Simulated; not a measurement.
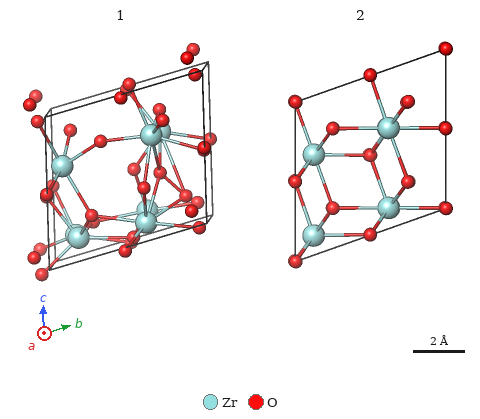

Two geometries of solid Zr7O16 (a generated structure, set up in P1) (coarse preliminary run), drawn at one scale. One is the start of a relaxation, the other its converged end. Style: ball-and-stick. Shown: the cell of the calculation, reduced to other axes (origin shifted), along the a axis. Lengths and directions refer to the drawn axes.

These are results of an electronic-structure code, DFT PBE, scalar-relativistic, plane waves, PAW, not measurements. (plane-wave cutoff 420 eV; k-point mesh 2 × 2 × 2; occupations gaussian; smearing width 0.1 eV; mesh shifted by (0.5, 0.5, 0.5); no spin polarisation; cell and atoms relaxed; force threshold 0.04 eV/Å; at most 50 steps)

### Which geometry has the lower energy?

Structure 1 is the relaxed one. Case: 1 of 8 Zr atoms taken out at random. The atom that moves furthest relative to the cell is an O atom (1.40 Å roughly along [−2 3 −2]). By element the largest moves are O 1.40 Å, Zr 0.52 Å. Cell: a 7.235 → 7.722 Å (+6.7 %), b 7.235 → 7.370 Å (+1.9 %), c 7.235 → 6.990 Å (−3.4 %), α 60.0° → 63.9°, β 60.0° → 61.8°, γ 60.0° → 63.5°. Volume +12.1 %. Near-neighbour distances that change, for instance: O–Zr 2.144 → 4.036 Å, O–Zr 2.228 → 3.907 Å, O–Zr 2.256 → 3.799 Å, O–Zr 2.201 → 3.645 Å. Near contacts open: O–Zr (2.13 → 3.24 Å), O–Zr (2.14 → 4.04 Å), O–Zr (2.16 → 3.60 Å), O–Zr (2.20 → 3.65 Å). Bond angles that change, for instance: O–Zr–O 177.1° → 124.5°, Zr–O–Zr 110.2° → 158.9°, Zr–O–Zr 108.9° → 156.7°. The space group stays P1 (No. 1). After 37 accepted moves (47 points after the start) the energy has fallen by 2.884 eV per cell of the calculation. The largest force component goes from 1 to 0.02 eV/Å. The pressure goes from −1.86 to −0.01 GPa. The line search rejected the trial steps at points 9, 11, 22, 28, 38, 40, 45 of the run, counted from 0. At 3 points the geometry stayed and the basis and grid were re-selected for the new cell (energy shift of 0.224 eV per cell of the calculation at most each time).

Run time: the PBE cell relaxation behind this (23 atoms in its input) took 6.3 min on 4 threads of Intel Xeon Platinum 8259CL (Skylake/Cascade Lake), with a peak memory of 1.1 GiB. Launch command: `dft run input.yaml --threads 4 --pin off --max-ram 9216MiB --backend cpu --events-out ev --progress --plain --runs-dir out`. The host was shared with other jobs. The program was a development build.
